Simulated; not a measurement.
## InGa3P4: a changed input and its effect

System: InGa3P4 (P-43m, 8 atoms in the cell).
Method of the first run: DFT, PBE with spin-orbit coupling, plane waves, PAW.

The structure was built on a prototype by a generator; it need not be a known phase. The geometry comes from this level: r2SCAN. Text and figures count atoms from 1; the logs count them from 0 in places.

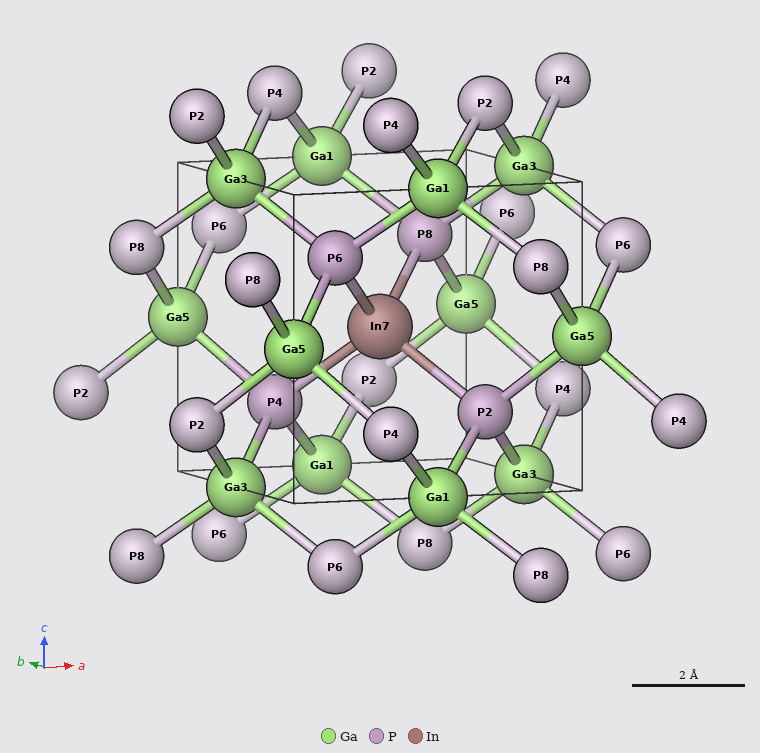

Fig. 1: The structure (ball-and-stick view of the cell of the calculation, seen slightly off an axis; neighbours outside the cell are drawn fainter; atoms are numbered from 1 in the order of the input). An atom can appear more than once, as a periodic image.

**Input, the first run**
```yaml
crystal:
  lattice:
    - [5.5664661521, 0.0, 0.0]
    - [0.0, 5.5664661521, 0.0]
    - [0.0, 0.0, 5.5664661521]
  atoms:
    - { symbol: Ga, position: [0.5, 0.0, 0.0] }
    - { symbol: P, position: [0.760224476, 0.239775524, 0.239775524] }
    - { symbol: Ga, position: [0.0, 0.5, 0.0] }
    - { symbol: P, position: [0.239775524, 0.760224476, 0.239775524] }
    - { symbol: Ga, position: [0.0, 0.0, 0.5] }
    - { symbol: P, position: [0.239775524, 0.239775524, 0.760224476] }
    - { symbol: In, position: [0.5, 0.5, 0.5] }
    - { symbol: P, position: [0.760224476, 0.760224476, 0.760224476] }
kpoints:
  mp_grid: { grid: [6, 6, 6] }
  band_path:
    path: [[0.0, 0.0, 0.0], [0.0, 0.5, 0.0], [0.5, 0.5, 0.0], [0.5, 0.5, 0.5]]
    npoints: 1
hamiltonian:
  xc: pbe
scf:
  occupations: { method: fermi_dirac, width: 0.02 }
  n_extra_bands: 12
magnetization:
  noncollinear: true
  spin_orbit: true
output:
  forces: true
  stress: true
  eigenvalues: true
  write_density: true
  write_potential: true
  elf: true
  volumetric_format: npy
```

Launched with:
```bash
dft run input.yaml --threads 4 --pin off --max-ram 6451MiB --backend cpu --events-out ev --progress --plain --runs-dir out
```

Hardware: 4 threads of Arm Neoverse V1, 24 GiB of memory available, shared host.

**Output, shortened to warnings, some set-up lines, iterations and results (the first run)**
```
Basis set: ecut = 420 eV, 3407 PW (Γ), exchange–correlation on 80×80×80 points (8 copies of the dense FFT grid, shifted against one another)
Symmetry: 24 space group operations + 24 with time reversal
k-points: 20 of 216 (time reversal used)
Initial density: superposition of atomic densities (chi_scale 0.1, normalization cell, long waves kept (reshape's long-wave potential 0.01 eV rms))
[...]
SCF iter   1: F=—  HF=-19975.336823 eV  |F-HF|=—  |Δ(HF+E_count)|=         —  Δρ=4.01e-2  dr2=2.87e0  dr2_m=0.00e0 (ungated)  ethr=3.10e-3  |M|=0.00e0 ∫|m|=0.00e0 μB  …
SCF iter   2: F=—  HF=-19974.929345 eV  |F-HF|=—  |Δ(HF+E_count)|=   4.07e-1  Δρ=2.92e-2  dr2=1.41e0  dr2_m=0.00e0 (ungated)  ethr=3.10e-3  |M|=0.00e0 ∫|m|=0.00e0 μB  …
SCF iter   3: F=—  HF=-19974.654615 eV  |F-HF|=—  |Δ(HF+E_count)|=   2.75e-1  Δρ=4.92e-3  dr2=4.54e-2  dr2_m=0.00e0 (ungated)  ethr=1.96e-3  |M|=0.00e0 ∫|m|=0.00e0 μB  …
SCF iter   4: F=—  HF=-19974.657803 eV  |F-HF|=—  |Δ(HF+E_count)|=   3.19e-3  Δρ=2.19e-3  dr2=1.04e-2  dr2_m=0.00e0 (ungated)  ethr=6.31e-5  |M|=0.00e0 ∫|m|=0.00e0 μB  …
SCF iter   5: F=—  HF=-19974.658809 eV  |F-HF|=—  |Δ(HF+E_count)|=   1.01e-3  Δρ=9.15e-4  dr2=1.35e-3  dr2_m=0.00e0 (ungated)  ethr=1.45e-5  |M|=0.00e0 ∫|m|=0.00e0 μB  …
SCF iter   6: F=—  HF=-19974.660707 eV  |F-HF|=—  |Δ(HF+E_count)|=   1.90e-3  Δρ=1.67e-4  dr2=4.84e-5  dr2_m=0.00e0 (ungated)  ethr=1.87e-6  |M|=0.00e0 ∫|m|=0.00e0 μB  …
SCF iter   7: F=—  HF=-19974.660780 eV  |F-HF|=—  |Δ(HF+E_count)|=   7.34e-5  Δρ=2.68e-5  dr2=1.29e-6  dr2_m=0.00e0 (ungated)  ethr=6.72e-8  |M|=0.00e0 ∫|m|=0.00e0 μB  …
SCF iter   8: F=-19974.660784 eV  HF=-19974.660784 eV  |F-HF|=1.21e-7  |Δ(HF+E_count)|=   3.60e-6  Δρ=7.70e-6  dr2=8.79e-8  dr2_m=0.00e0 (ungated)  ethr=1.39e-10  |M|=0.00e0 …
SCF 1 converged in 8 iterations: F = -19974.660784 eV  dr2 = 8.79e-8
NSCF: frozen V_eff on 4 k-points
SCF converged after 8 iterations
Magnetization: |M| = 0.0000 μB,  M = (+0.0000, +0.0000, +0.0000) μB
Absolute magnetization: 0.0000 μB (∫|m|)
  site 0: m = (+0.0000, +0.0000, +0.0000) μB, |m| = 0.0000 μB  (R = 0.98 Å)
  site 1: m = (+0.0000, +0.0000, +0.0000) μB, |m| = 0.0000 μB  (R = 0.98 Å)
  site 2: m = (+0.0000, +0.0000, +0.0000) μB, |m| = 0.0000 μB  (R = 0.98 Å)
  site 3: m = (+0.0000, +0.0000, +0.0000) μB, |m| = 0.0000 μB  (R = 0.98 Å)
  site 4: m = (+0.0000, +0.0000, +0.0000) μB, |m| = 0.0000 μB  (R = 0.98 Å)
  site 5: m = (+0.0000, +0.0000, +0.0000) μB, |m| = 0.0000 μB  (R = 0.98 Å)
  site 6: m = (+0.0000, +0.0000, +0.0000) μB, |m| = 0.0000 μB  (R = 1.03 Å)
  site 7: m = (+0.0000, +0.0000, +0.0000) μB, |m| = 0.0000 μB  (R = 0.98 Å)
Free energy (F): -19974.660784 eV
Harris-Foulkes:  -19974.660784 eV  (|F-HF|=1.21e-7)
Internal energy: -19974.660784 eV  (E = F + TS)
E sigma→0 (E₀):  -19974.660784 eV
Fermi energy:    7.635159 eV
--- Per-component energies (eV) ---
  E_band       = -229.848056
  E_kinetic    = 871.864753
  E_local      = -8036.159697  (includes V_loc(G=0)·N_el)
  E_nonlocal   = 1778.707949
  E_hartree    = 3621.585909
  E_xc         = -668.531821
  E_vxc        = -516.364018  (∫ρ·V_xc dr)
  E_paw        = -12403.870810  (= ΣΔE_a)
  E_vpaw       = -1571.056134  (= ΣTr[D̂ρ^β])
  E_aug_tail   = -0.000299  (compensation charges beyond the density's cutoff)
  E_ewald      = -5138.256768
  E_smearing   = -0.000000  (= −TS)
  E_closure    = -0.000000  (closes the sum)
  Σ components = -19974.660784   (vs F -19974.660784, Δ=0.00e0)
--- Forces (eV/Å), atoms counted from 1 ---
  atom   1  Ga    -0.00000000     0.00000000     0.00000000
  atom   2  P     -0.00449587     0.00449587     0.00449587
  atom   3  Ga    -0.00000000     0.00000000    -0.00000000
  atom   4  P      0.00449587    -0.00449587     0.00449587
  atom   5  Ga    -0.00000000     0.00000000     0.00000000
  atom   6  P      0.00449587     0.00449587    -0.00449587
  atom   7  In    -0.00000000    -0.00000000     0.00000000
  atom   8  P     -0.00449587    -0.00449587    -0.00449587
  max |Σ_I F_I| component: 1.95e-16 eV/Å
--- Stress (GPa, compression-positive) ---
        2.184549       0.000000       0.000000
        0.000000       2.184549      -0.000000
        0.000000       0.000000       2.184549
  P = ⅓ Tr σ = 2.1845 GPa (21.845 kbar)
```

For the second run the input was changed thus:
```diff
-    path: [[0.0, 0.0, 0.0], [0.0, 0.5, 0.0], [0.5, 0.5, 0.0], [0.5, 0.5, 0.5]]
-    npoints: 1
+    path:
+      - [[0.0, 0.0, 0.0], [-1.808152433337e-50, 0.5, -1.869956487984e-33], [0.5, 0.5, -1.304842915052e-33], [0.0, 0.0, 0.0], [0.5, 0.5, 0.5], [-1.808152433337e-50, 0.5, -1.869956487984e-33]]
+      - [[0.5, 0.5, 0.5], [0.5, 0.5, -1.304842915052e-33]]
+    npoints: 10
-  n_extra_bands: 12
-magnetization:
-  noncollinear: true
-  spin_orbit: true
+  n_extra_bands: 6
```

How does the second run compare with the first run?

Spin–orbit coupling is switched off. The total energies belong to different models, so their difference says nothing on which is more stable or more accurate. The gap on the mesh goes from 1.17 to 1.20 eV. The SCF takes 7 iterations against 8. On the same kind of shared host the second run took about 0.22 times as long. The two runs start from different initial densities, which also moves the count.

**Output, shortened to warnings, some set-up lines, iterations and results (the second run)**
```
Basis set: ecut = 420 eV, 3407 PW (Γ), exchange–correlation on 80×80×80 points (8 copies of the dense FFT grid, shifted against one another)
Symmetry: 24 space group operations
k-points: 20 of 216 (time reversal used)
Initial density: superposition of atomic densities (neutral atoms: chi_scale 0, normalization atom), corrected by the library's trained network
[...]
SCF iter   1: F=—  HF=-19972.490121 eV  |F-HF|=—  |Δ(HF+E_count)|=         —  Δρ=1.44e-3  dr2=6.36e-3  ethr=1.77e-3  ⟨swp⟩=8.9  Hψ=3794  notcnv=0
SCF iter   2: F=—  HF=-19972.481412 eV  |F-HF|=—  |Δ(HF+E_count)|=   8.71e-3  Δρ=9.98e-4  dr2=1.84e-3  ethr=8.83e-6  ⟨swp⟩=3.0  Hψ=1922  notcnv=0  defer=38
SCF iter   3: F=—  HF=-19972.481206 eV  |F-HF|=—  |Δ(HF+E_count)|=   2.06e-4  Δρ=4.08e-4  dr2=4.87e-4  ethr=2.55e-6  ⟨swp⟩=2.2  Hψ=1473  notcnv=0  defer=38
SCF iter   4: F=—  HF=-19972.481312 eV  |F-HF|=—  |Δ(HF+E_count)|=   1.05e-4  Δρ=1.63e-4  dr2=5.88e-5  ethr=6.76e-7  ⟨swp⟩=2.4  Hψ=1262  notcnv=0  defer=38
SCF iter   5: F=—  HF=-19972.481358 eV  |F-HF|=—  |Δ(HF+E_count)|=   4.60e-5  Δρ=5.82e-5  dr2=8.37e-6  ethr=8.17e-8  ⟨swp⟩=2.6  Hψ=1506  notcnv=0  defer=38
SCF iter   6: F=—  HF=-19972.481372 eV  |F-HF|=—  |Δ(HF+E_count)|=   1.40e-5  Δρ=1.39e-5  dr2=3.60e-7  ethr=1.16e-8  ⟨swp⟩=2.0  Hψ=1171  notcnv=0  defer=38
SCF iter   7: F=-19972.481372 eV  HF=-19972.481372 eV  |F-HF|=1.67e-8  |Δ(HF+E_count)|=   7.19e-7  Δρ=2.46e-6  dr2=9.16e-9  ethr=1.39e-10  ⟨swp⟩=16.1  Hψ=6677  notcnv=0
SCF 1 converged in 7 iterations: F = -19972.481372 eV  dr2 = 9.16e-9
NSCF: frozen V_eff on 62 k-points
SCF converged after 7 iterations
Free energy (F): -19972.481372 eV
Harris-Foulkes:  -19972.481372 eV  (|F-HF|=1.67e-8)
Internal energy: -19972.481372 eV  (E = F + TS)
E sigma→0 (E₀):  -19972.481372 eV
Fermi energy:    7.624000 eV
--- Per-component energies (eV) ---
  E_band       = -229.935930
  E_kinetic    = 871.762015
  E_local      = -8036.624308  (includes V_loc(G=0)·N_el)
  E_nonlocal   = 1778.301880
  E_hartree    = 3621.757496
  E_xc         = -668.437987
  E_vxc        = -516.313173  (∫ρ·V_xc dr)
  E_paw        = -12400.983404  (= ΣΔE_a)
  E_vpaw       = -1570.574333  (= ΣTr[D̂ρ^β])
  E_aug_tail   = -0.000298  (compensation charges beyond the density's cutoff)
  E_ewald      = -5138.256768
  E_smearing   = -0.000000  (= −TS)
  E_closure    = 0.000000  (closes the sum)
  Σ components = -19972.481372   (vs F -19972.481372, Δ=0.00e0)
--- Forces (eV/Å), atoms counted from 1 ---
  atom   1  Ga    -0.00000000    -0.00000000     0.00000000
  atom   2  P     -0.00142313     0.00142313     0.00142313
  atom   3  Ga    -0.00000000     0.00000000     0.00000000
  atom   4  P      0.00142313    -0.00142313     0.00142313
  atom   5  Ga    -0.00000000     0.00000000    -0.00000000
  atom   6  P      0.00142313     0.00142313    -0.00142313
  atom   7  In    -0.00000000     0.00000000     0.00000000
  atom   8  P     -0.00142313    -0.00142313    -0.00142313
  max |Σ_I F_I| component: 1.71e-16 eV/Å
--- Stress (GPa, compression-positive) ---
        2.218078      -0.000000      -0.000000
        0.000000       2.218078      -0.000000
        0.000000      -0.000000       2.218078
  P = ⅓ Tr σ = 2.2181 GPa (22.181 kbar)
```

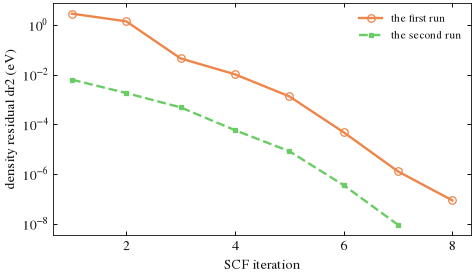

Fig. 2: Convergence of the two runs: density residual dr2 against the SCF iteration. The first run takes 8 iterations in all, and the second run takes 7.

**The two runs side by side**

```tsv
quantity	the first run	the second run
outcome	converged	converged
free energy per atom (eV)	−2496.8326	−2496.5602
gap on the mesh (eV)	1.17	1.20
net moment of the cell (μB)	0.00	–
absolute moment of the cell (μB)	0.00	–
pressure (GPa)	2.18	2.22
largest force (eV/Å)	0.008	0.002
SCF iterations	8	7
irreducible k-points	20	20
plane waves at Γ	3407	3407
wall time (shared host)	57 s	13 s
```
